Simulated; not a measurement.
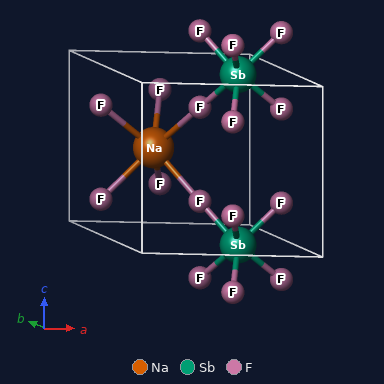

Shown here is a ball-and-stick view of the crystal, taken slightly off an axis. The wireframe shows the conventional unit cell. Some neighbours outside the box are added. Cell: a = 5.73 Å, b = 5.73 Å, c = 5.48 Å, α = 90.00°, β = 90.00°, γ = 120.00°.

It goes back to a structure type filled with these elements by a generator (whether the compound takes this form wasn't checked). Earlier steps of the study may have refined or changed the cell and positions. It went into a calculation with the program.

Explain the picture.

Answer. The stoichiometry is NaSbF6. The structure has P-6m2 (No. 187) symmetry and a primitive hexagonal lattice. One cell contains 1 Na, 1 Sb, 6 F, 8 atoms in all. The Na atoms are each bonded to six F in a trigonal prismatic arrangement at about 2.4 Å. Around each Sb lie six F in a trigonal prismatic arrangement at about 1.9 Å. About every F there is one Na and one Sb in a nearly linear arrangement (about 2.4 Å to Na, 1.9 Å to Sb). With all bonds counted the structure is a three-dimensional framework. Leaving out the bonds to Na, what remains is separate SbF6 groups.

Calculation details: DFT PBE, scalar-relativistic, plane waves, PAW; cutoff 420 eV, a 6×6×4 grid in reciprocal space, Gaussian smearing of 0.02 eV, no spin polarisation.

What is the electronic character?

Answer. An insulator at this level, with a gap of 3.76 eV, direct.

Estimate the Bader charges.

Answer. Na +0.93 e; Sb +3.19 e; F -0.69 e.

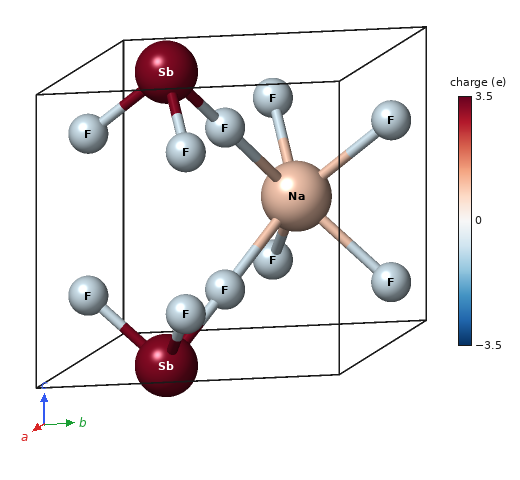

The atoms coloured by those charges. The run's cell of 8 atoms is drawn.

Does the calculation find this structure at rest?

Answer. Yes. All forces vanish to within 0.01 eV/Å. The pressure is 0.0 GPa, close to zero.

Time and hardware: the PBE single point behind this (8 atoms in its input) needed 4.7 min of wall time on one thread of Arm Neoverse N1, with a peak memory of 0.75 GiB. The command was `dft run input.yaml --threads 1 --pin off --max-ram 2560MiB --backend cpu --events-out ev --progress --plain --runs-dir out`. The host was shared with other jobs. The program was a development build.
